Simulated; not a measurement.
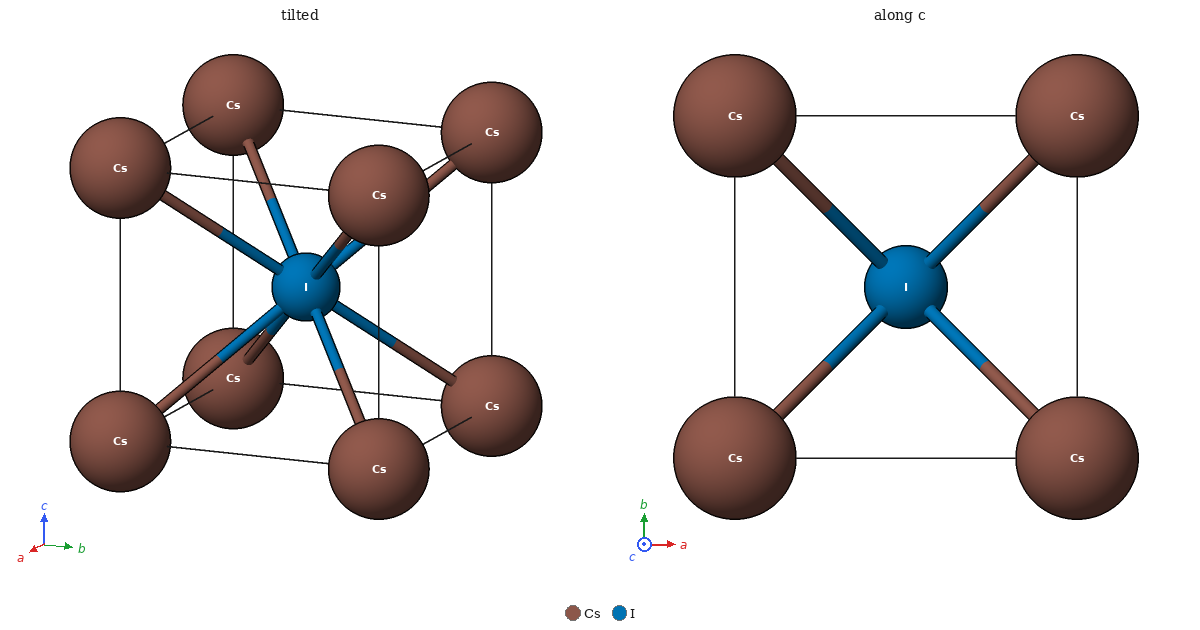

Structure drawing (ball-and-stick), viewed slightly off an axis and along the c axis. The simulation cell is outlined; an atom on or near a face, edge or corner is repeated at each equivalent position.

Full input:
```yaml
crystal:
  lattice:
    - [4.726861874, 0.0, 0.0]
    - [0.0, 4.726861874, 0.0]
    - [0.0, 0.0, 4.726861874]
  atoms:
    - { symbol: Cs, position: [0.0, 0.0, 0.0] }
    - { symbol: I, position: [0.5, 0.5, 0.5] }
basis:
  ecutwfc: 420
  ecutrho_ratio: 4
kpoints:
  mp_grid: { grid: [8, 8, 8] }
hamiltonian:
  xc: pbe
scf:
  occupations: { method: gaussian, width: 0.05 }
output:
  forces: true
  stress: true
  eigenvalues: true
  write_density: true
  write_potential: true
  elf: true
  volumetric_format: npy
```
Run as:
```sh
dft run input.yaml --threads 4 --pin off --max-ram 7168MiB --backend cpu --events-out ev --progress --plain --runs-dir out
```

Method used: DFT PBE, scalar-relativistic, plane waves, PAW. It ran with a plane-wave cutoff of 420 eV, k-points on an 8×8×8 grid, Gaussian smearing of 0.05 eV, no spin polarisation.

Q: What is the electronic character?

A: An insulator at this level, with a gap of 3.58 eV on the k-mesh (the true edges may lie between mesh points, so the gap can be somewhat smaller).

Q: How far is the cell from zero pressure?

A: The computed pressure is -0.3 GPa (stretched: it would shrink).

Origin of the cell: a structure type known for this compound. The cell was then strained or its atoms displaced on purpose. The program was used for an electronic-structure calculation on it.

Time and hardware: a run of the PBE single point behind this (2 atoms in its input) took 2.8 s on 4 threads of Arm Neoverse N1, with a peak memory of 0.42 GiB. The host was shared, and the program was a development build.
